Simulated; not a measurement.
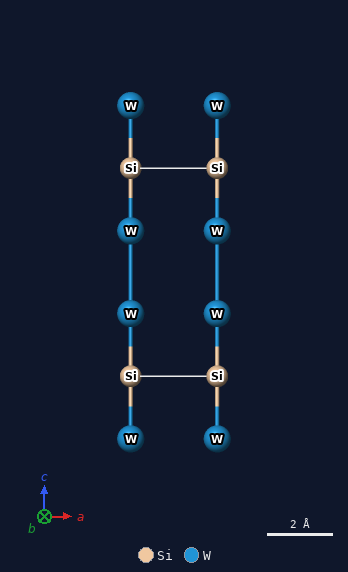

This is the input geometry for a relaxation of crystalline SiW2 (a generated structure, set up in P6/mmm) (coarse preliminary run). A ball-and-stick model of the cell of the calculation, seen along the b axis.

Method: DFT PBE, scalar-relativistic, plane waves, PAW.

Input file:
```yaml
crystal:
  lattice:
    - [3.08147635, 0.0, 0.0]
    - [-1.54073817, 2.6686368, 0.0]
    - [0.0, 0.0, 6.41546336]
  atoms:
    - { symbol: Si, position: [0.0, 0.0, 0.0] }
    - { symbol: W, position: [0.0, 0.0, 0.69902438] }
    - { symbol: W, position: [0.0, 0.0, 0.30097562] }
basis:
  ecutwfc: 420
kpoints:
  mp_grid: { grid: [6, 6, 4] }
hamiltonian:
  xc: pbe
scf:
  occupations: { method: gaussian, width: 0.1 }
  lower_state_search: "off"
output:
  forces: true
  stress: true
  eigenvalues: true
relax:
  adjacent_minimum: "off"
  f_tol: 0.04
  max_steps: 70
  cell: { stress_tol: 0.4 }
```

Launched with:
```bash
dft run input.yaml --threads 1 --pin off --max-ram 2560MiB --backend cpu --events-out ev --progress --plain --runs-dir out
```

**What does the optimiser find from here?**

After 10 accepted moves (13 points after the start) the energy has fallen by 2054 meV per atom. Largest force component: 15 eV/Å at the start, 0.0044 eV/Å at the end. Pressure: 38.38 GPa at the start and 0.00 GPa at the end. The line search rejected the trial step at point 9 of the run, counted from 0. At 2 points the geometry stayed and the basis and grid were re-selected for the new cell (energy shift of 5.0 meV per atom at most each time). The largest moves relative to the cell, 0.26 Å, are those of W2 and W3. W3 goes along +c. Si stays in place. The drawn cell changes as follows: a = b 3.081 → 2.747 Å (−10.9 %), c 6.415 → 7.857 Å (+22.5 %); the volume changes by −2.7 %. Near-neighbour distances that change, for instance: Si1–W2 1.931 → 2.620 Å, W2–W2 3.081 → 2.747 Å, Si1–Si1 3.081 → 2.747 Å, W2–W3 2.554 → 2.616 Å. The space group stays P6/mmm (No. 191). The run took 11 s on 1 thread of Intel(R) Xeon(R) 6975P-C (Granite Rapids) (shared host), peak memory 0.38 GiB.

Final geometry:

```xyz
3
Lattice="2.7466 0.0000 0.0000 -1.3733 2.3787 0.0000 0.0000 0.0000 7.8570" Properties=species:S:1:pos:R:3 pbc="T T T"
Si    0.0000    0.0000    7.8570
W     0.0000    0.0000    5.2366
W     0.0000    0.0000    2.6204
```

After the run, drawn alike:

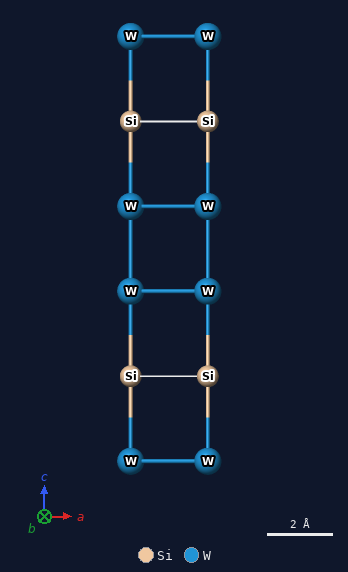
